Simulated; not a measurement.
ZrIr$_{2}$

The calculation's input:

```
crystal:
  lattice:
    - [-2.5443127785, 2.5443127785, 3.5790831717]
    - [2.5443127785, -2.5443127785, 3.5790831717]
    - [2.5443127785, 2.5443127785, -3.5790831717]
  atoms:
    - { symbol: Zr, position: [0.0, 0.0, 0.0] }
    - { symbol: Zr, position: [0.75, 0.25, 0.5] }
    - { symbol: Ir, position: [0.4269243433, 0.625, 0.3019243433] }
    - { symbol: Ir, position: [0.3230756567, 0.125, 0.6980756567] }
    - { symbol: Ir, position: [0.375, 0.6769243433, 0.8019243433] }
    - { symbol: Ir, position: [0.875, 0.5730756567, 0.1980756567] }
basis:
  ecutwfc: 420
kpoints:
  mp_grid: { grid: [8, 8, 8] }
hamiltonian:
  xc: pbe
scf:
  occupations: { method: gaussian, width: 0.1 }
output:
  forces: true
  stress: true
  eigenvalues: true
  write_density: true
  write_potential: true
  elf: true
  volumetric_format: npy
relax:
  adjacent_minimum: "off"
  f_tol: 0.01
  max_steps: 30
  cell: { stress_tol: 0.1, fix: [volume] }
```

Command:

```sh
dft run input.yaml --threads 1 --pin off --max-ram 2560MiB --backend cpu --events-out ev --progress --plain --runs-dir out
```

Below, planes, directions and counts refer to the conventional cell (a = 5.09 Å, b = 5.09 Å, c = 7.15 Å, α = 90.00°, β = 90.00°, γ = 90.00°).

The fields are those of the relaxed geometry.

Space group I-42d; a generated structure, not necessarily the stable one; changed on purpose from its base cell (volume × 0.91, shape and atoms relaxed); computed pressure about 28 GPa in this cell; computed without spin polarisation.

Theory: DFT PBE, scalar-relativistic, plane waves, PAW.

Predict the valence pseudo-density and electron localisation function between the atoms.

Ir–Ir (2.56 Å): ρ is about 0.58 e/Å³ halfway; the ELF is about 0.35 at the midpoint.
Zr–Ir (2.76 Å): ρ is about 0.4 e/Å³ halfway; the ELF is about 0.35 at the midpoint.
Zr–Zr (3.11 Å): the density is about 0.16 e/Å³ at the midpoint; the ELF is about 0.10 at the midpoint: no localised pair shows between them.

Metal or insulator at this level of theory?

It has no gap at the Fermi level at this level of theory.

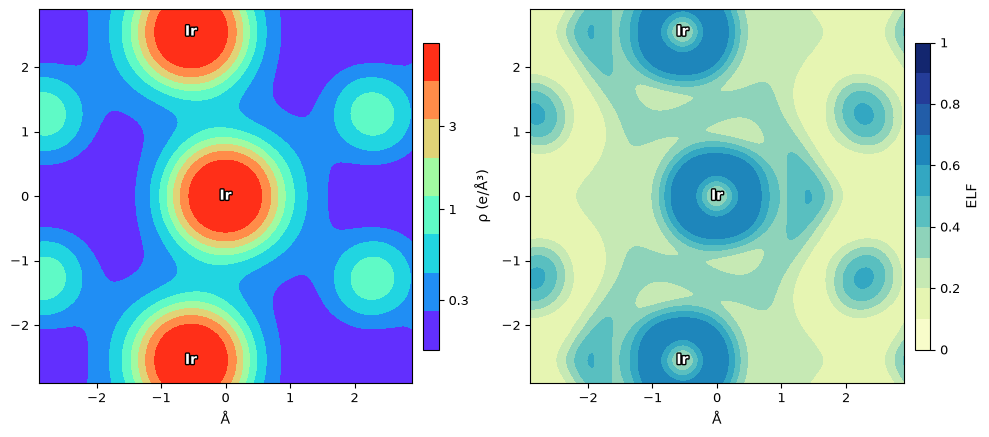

Computed valence pseudo-density and electron localisation function on the (001) plane of the conventional cell, in this order. Atoms just off the plane (Zr, 0.9 Å away) can leave unmarked features too.

Core electrons are frozen (PAW), and the valence fields are smoothed inside the atomic spheres.

Cost: the PBE fixed-volume relaxation behind this (6 atoms in its input) took 2 min on one thread of Intel Xeon Platinum 8259CL (Skylake/Cascade Lake), with a peak memory of 0.58 GiB. The host was shared, and the program was a development build.
